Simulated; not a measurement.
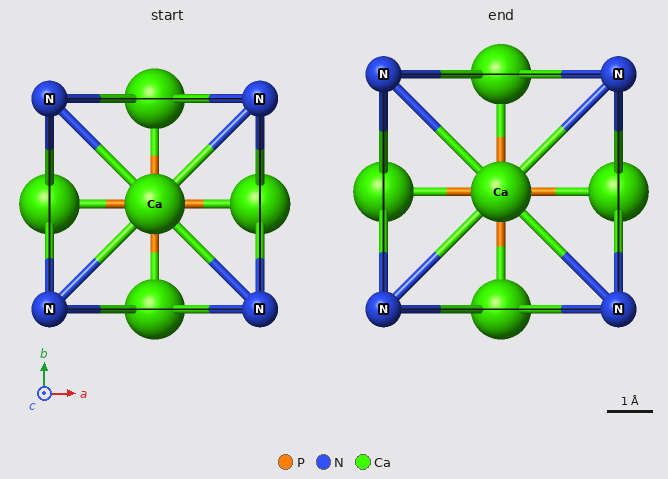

The structure of crystalline Ca3PN (a generated structure, set up in Pm-3m) before (left) and after (right) a relaxation, at one scale.

A ball-and-stick model of the cell of the calculation, seen along the c axis.

The start is a swapped structure.

The calculation used DFT, PAW plane waves, r2SCAN. (plane-wave cutoff 500 eV; k-point mesh 7 × 7 × 7; occupations fermi dirac; smearing width 0.1 eV; no spin polarisation; cell and atoms relaxed; force threshold 0.03 eV/Å; at most 60 steps)

What changed between the two?

After 5 accepted moves (7 points after the start) the energy has fallen by 2.334 eV per cell of the calculation. All forces vanish by symmetry, so only the cell relaxes. Pressure: 23.61 GPa at the start and 0.00 GPa at the end. At 2 points the geometry stayed and the basis and grid were re-selected for the new cell (energy shift of 14.9 meV per cell of the calculation at most each time). No atom moves by more than 0.005 Å relative to the cell. The volume changes by +39.1 %, with a = b = c 4.712 → 5.260 Å (+11.6 %). Among the contacts that change: Ca–Ca 3.332 → 3.719 Å, Ca–N 3.332 → 3.719 Å, Ca–P 2.356 → 2.630 Å. The space group stays Pm-3m (No. 221).

Run time: the run behind this (5 atoms in its input) took 52 s (wall time) on 2 threads of Arm Neoverse V2. The command was `dft run input.yaml --threads 2 --pin off --max-ram 3584MiB --backend cpu --events-out ev --progress --plain --runs-dir out`. The host was shared, so the time is rough. The program was a development build.
